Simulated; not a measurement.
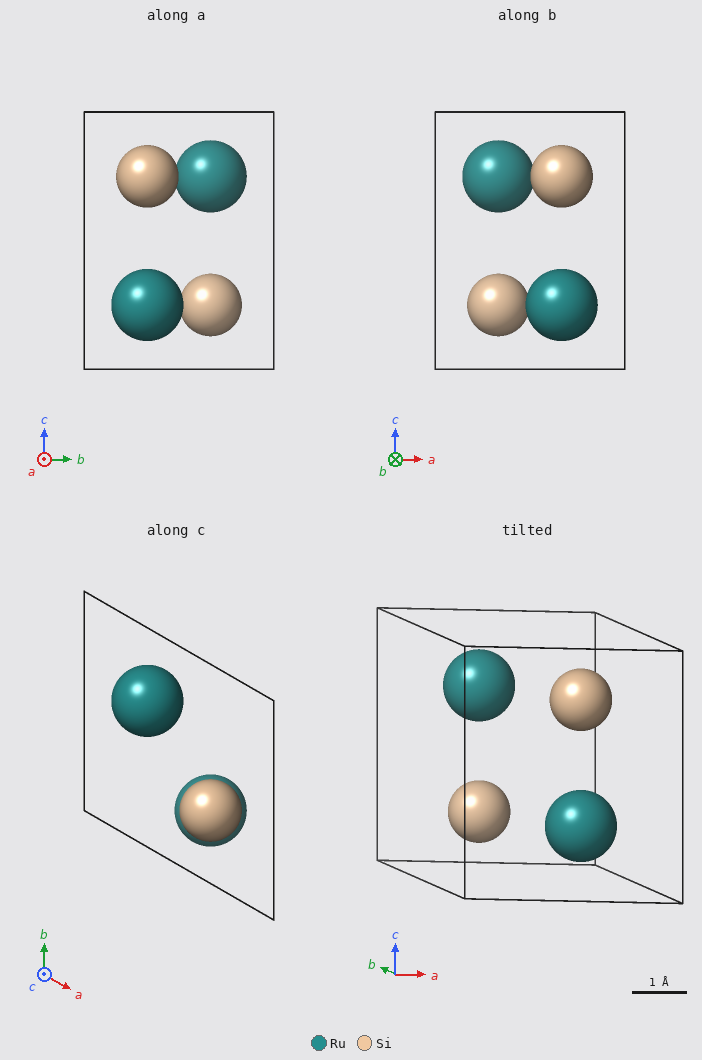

Spheres-only representation of a periodic structure, projected along the a axis, along the b axis, along the c axis and slightly off an axis. Lines trace the edges of the conventional unit cell.

Lattice parameters: a = 4.067 Å, b = 4.067 Å, c = 4.772 Å, α = 90.00°, β = 90.00°, γ = 120.00°.

**Put the structure into a table of Wyckoff sites.**

Space group P6_3/mmc (No. 194).
```json
{"atom": "Ru", "site": "2d", "x": "0.3333", "y": "0.6667", "z": "0.7500"}
{"atom": "Si", "site": "2c", "x": "0.3333", "y": "0.6667", "z": "0.2500"}
```

The structure was taken from a structure type filled with these elements by a generator (whether the compound takes this form wasn't checked). Earlier steps of the study may have refined or changed the cell and positions. An electronic-structure calculation with the program was run on it.

Time and hardware: the run behind this (4 atoms in its input) needed 40 s on one thread (processor not recorded). The program was a development build.
